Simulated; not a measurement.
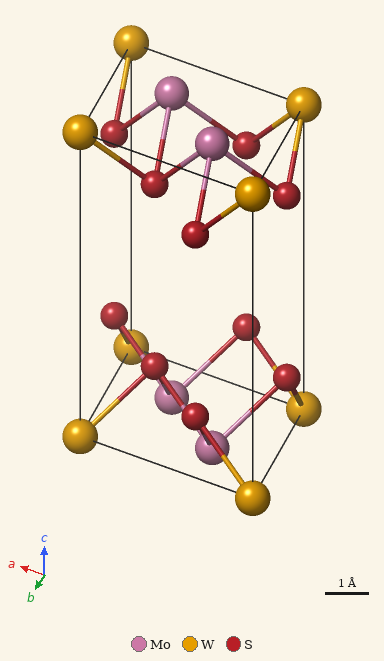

Lattice vibrations of solid Mo2WS6 (a generated structure), space group P-62m (No. 189), at the zone centre. The picture is a ball-and-stick view of the cell of the calculation, seen from a free direction.

Computed with DFT PBE, scalar-relativistic, plane waves, PAW. (plane-wave cutoff 420 eV; k-point mesh 6 × 6 × 4; occupations fixed; no spin polarisation)

Frequencies are those without the non-analytic (LO–TO) term.

Q: List the optical modes.

A: The calculation's cell holds 9 atoms, so there are 24 optical modes, in 16 levels. The optical modes span 3A₂″ + 5E′ + 2A₁″ + 3E″ + A₂′ + 2A₁′. No level is unstable.

```json
{"level": "1", "symmetry": "A₂″", "frequency (cm⁻¹)": "154", "activity": "infrared-active"}
{"level": "2", "symmetry": "E′", "frequency (cm⁻¹)": "162", "activity": "infrared- and Raman-active"}
{"level": "3", "symmetry": "A₁″", "frequency (cm⁻¹)": "180", "activity": "silent"}
{"level": "4", "symmetry": "E′", "frequency (cm⁻¹)": "219", "activity": "infrared- and Raman-active"}
{"level": "5", "symmetry": "E″", "frequency (cm⁻¹)": "279", "activity": "Raman-active"}
{"level": "6", "symmetry": "E″", "frequency (cm⁻¹)": "314", "activity": "Raman-active"}
{"level": "7", "symmetry": "A₂′", "frequency (cm⁻¹)": "326", "activity": "silent"}
{"level": "8", "symmetry": "E″", "frequency (cm⁻¹)": "334", "activity": "Raman-active"}
{"level": "9", "symmetry": "A₁′", "frequency (cm⁻¹)": "338", "activity": "Raman-active"}
{"level": "10", "symmetry": "A₂″", "frequency (cm⁻¹)": "345", "activity": "infrared-active"}
{"level": "11", "symmetry": "E′", "frequency (cm⁻¹)": "352", "activity": "infrared- and Raman-active"}
{"level": "12", "symmetry": "A₁″", "frequency (cm⁻¹)": "364", "activity": "silent"}
{"level": "13", "symmetry": "E′", "frequency (cm⁻¹)": "372", "activity": "infrared- and Raman-active"}
{"level": "14", "symmetry": "E′", "frequency (cm⁻¹)": "384", "activity": "infrared- and Raman-active"}
{"level": "15", "symmetry": "A₁′", "frequency (cm⁻¹)": "401", "activity": "Raman-active"}
{"level": "16", "symmetry": "A₂″", "frequency (cm⁻¹)": "450", "activity": "infrared-active"}
```

The displacement patterns (one member of each degenerate set), 6 of the levels:

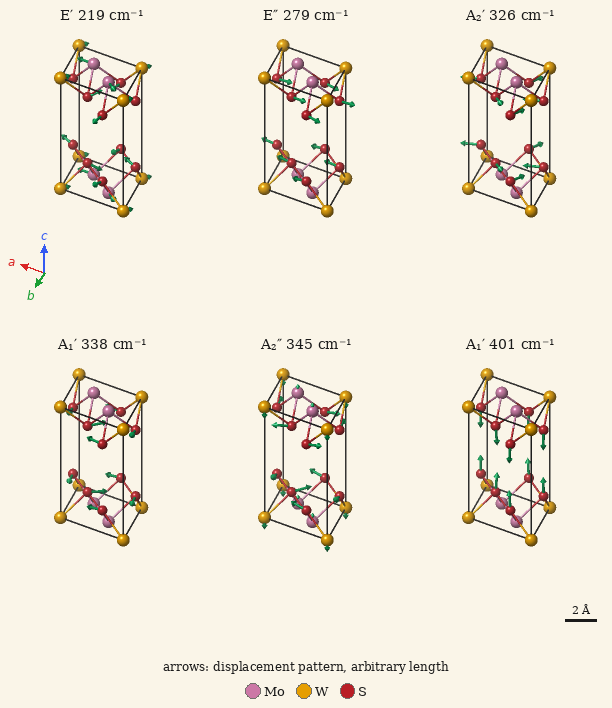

Limits of the set-up: without a dispersion correction the spacing of layers or molecules that only dispersion holds together is unreliable.

Cost: the PBE phonon run behind this took 8.2 min of wall time on 4 threads of AMD EPYC 7R43 (Zen 3), with a peak memory of 3.2 GiB. The command was `dft run input.yaml --threads 4 --pin off --max-ram 8192MiB --backend cpu --events-out ev --progress --plain --runs-dir out`. The host was shared, and the program was a development build.
